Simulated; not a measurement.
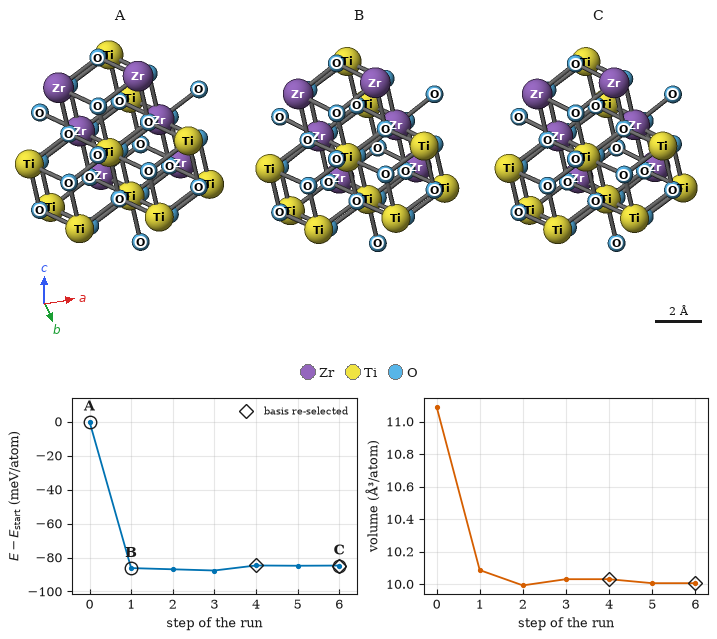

Frames of a relaxation of crystalline ZrTi$_{2}$O$_{6}$ (a generated structure, set up in I4/mmm) (coarse preliminary run), marked on the history of the run. A ball-and-stick model of the atoms within 5.0 Å of the atom that moves most (axes of the conventional cell (2 times the calculation's cell)), seen from a free direction. Lengths and directions refer to the drawn axes.

All numbers below come from DFT PBE, scalar-relativistic, plane waves, PAW. (plane-wave cutoff 420 eV; k-point mesh 6 × 6 × 6; occupations gaussian; smearing width 0.1 eV; collinear spin; cell and atoms relaxed; force threshold 0.04 eV/Å; at most 70 steps)

> Describe the path.

The energy falls by 84.7 meV per atom in 4 accepted moves (6 points after the start). Largest force component: 0.91 eV/Å at the start, 0.0042 eV/Å at the end. Pressure: −18.74 GPa at the start and 0.07 GPa at the end. At 2 points the geometry stayed and the basis and grid were re-selected for the new cell (energy shift of 3.0 meV per atom at most each time). The largest moves relative to the cell, 0.065 Å, are those of O atoms. By element the largest moves are O 0.065 Å, Ti 0.033 Å. Zr stays in place. The volume changes by −9.8 %, with a = b 3.610 → 3.487 Å (−3.4 %), c 15.317 → 14.809 Å (−3.3 %). Near-neighbour distances that change, for instance: Zr–Zr 3.610 → 3.487 Å, O–Ti 2.211 → 2.117 Å, O–Zr 2.211 → 2.174 Å. Bond angles that change, for instance: Zr–O–Zr 109.5° → 106.6°. The space group stays I4/mmm (No. 139). The program noted that the starting moments weren't kept. The run took 6.8 min on 1 thread of Intel(R) Xeon(R) Processor @ 2.50GHz (Skylake/Cascade Lake), with other jobs on the host, peak memory 0.54 GiB. Energy changes below include the shifts from bases selected anew. From step 0 to 1: O atoms move most (0.07 Å), volume −9.1 %, energy −86.2 meV per atom. From step 1 to 6: volume −0.8 %, energy +1.5 meV per atom.
